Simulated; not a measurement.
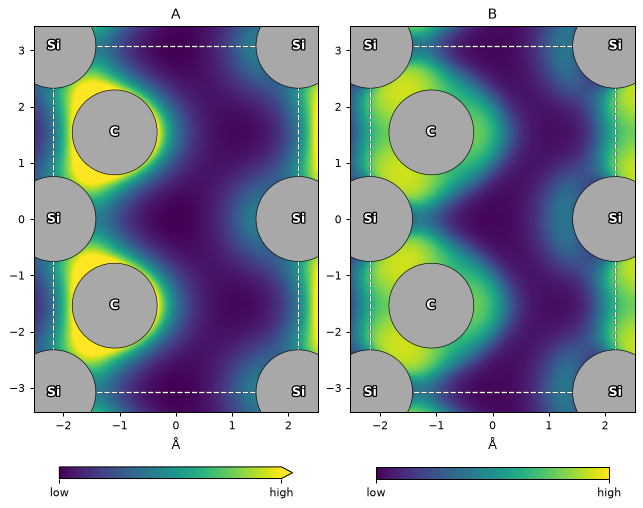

SiC: 2 fields on the (101) plane of the conventional cell, with unlabelled colour scales. Grey discs cover the atomic cores.

Space group F-43m; started from the zincblende prototype, which need not be the ambient phase; computed pressure about 4 GPa in this cell.

The calculation used DFT, PBE, plane waves, PAW.

> The panels show electron localisation function and valence pseudo-density in some order. Assign them.

Panel A: valence pseudo-density. Panel B: electron localisation function. From the grid: Si–C (1.89 Å): ρ at the midpoint is about 0.89 e/Å³; the ELF peaks at about 0.95 between the atoms (a covalent bond).

Run time: the PBE single point behind this (2 atoms in its input) took 1.1 s on 2 threads of Arm Neoverse V1. The host was shared, and the program was a development build.
